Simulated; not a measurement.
Consider ZrH.

The calculation's input:

```
crystal:
  lattice:
    - [2.2027603752, -2.2080390354, 0.0]
    - [2.2027603752, 2.2080390354, 0.0]
    - [0.0, 0.0, 4.9029284966]
  atoms:
    - { symbol: Zr, position: [0.5, 0.0, 0.0] }
    - { symbol: Zr, position: [0.0, 0.5, 0.5] }
    - { symbol: H, position: [0.0, 0.0, 0.25] }
    - { symbol: H, position: [0.0, 0.0, 0.75] }
basis:
  ecutwfc: 420
kpoints:
  mp_grid: { grid: [12, 12, 8] }
hamiltonian:
  xc: pbe
scf:
  occupations: { method: gaussian, width: 0.1 }
output:
  forces: true
  stress: true
  eigenvalues: true
  write_density: true
  write_potential: true
  elf: true
  volumetric_format: npy
relax:
  adjacent_minimum: "off"
  f_tol: 0.01
  max_steps: 30
  cell: { stress_tol: 0.1, fix: [volume] }
```

Run with:

```sh
dft run input.yaml --threads 1 --pin off --max-ram 2560MiB --backend cpu --events-out ev --progress --plain --runs-dir out
```

Below, planes, directions and counts refer to the standardised cell (a = 3.11 Å, b = 3.11 Å, c = 4.92 Å, α = 90.00°, β = 90.00°, γ = 90.16°).

The fields are those of the relaxed geometry.

Space group Cccm; a generated structure, not necessarily the stable one; changed on purpose from its base cell (volume × 0.91, shape and atoms relaxed); computed pressure about 13 GPa in this cell.

The calculation used an electronic-structure code, DFT PBE, scalar-relativistic, plane waves, PAW.

Q: What will maps of the valence pseudo-density and electron localisation function show?

A: Zr–H (1.98 Å): ρ at the midpoint is about 0.62 e/Å³; the ELF climbs to about 1 towards the hydrogen.
Zr–Zr (3.11 Å): the density is about 0.21 e/Å³ at the midpoint; the ELF is about 0.15 at the midpoint (no localised pair shows between them).

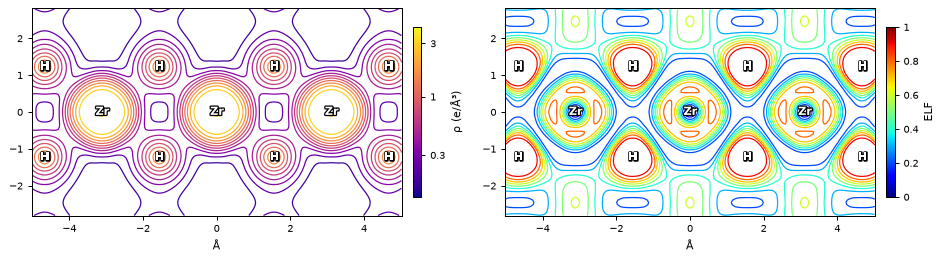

Computed valence pseudo-density and electron localisation function on the (010) plane of the standardised cell, in this order. 

Time and hardware: the PBE fixed-volume relaxation behind this (4 atoms in its input) took 41 s (wall time) on one thread of Intel Xeon Platinum 8259CL (Skylake/Cascade Lake), with a peak memory of 0.52 GiB. The host was shared, and the program was a development build.
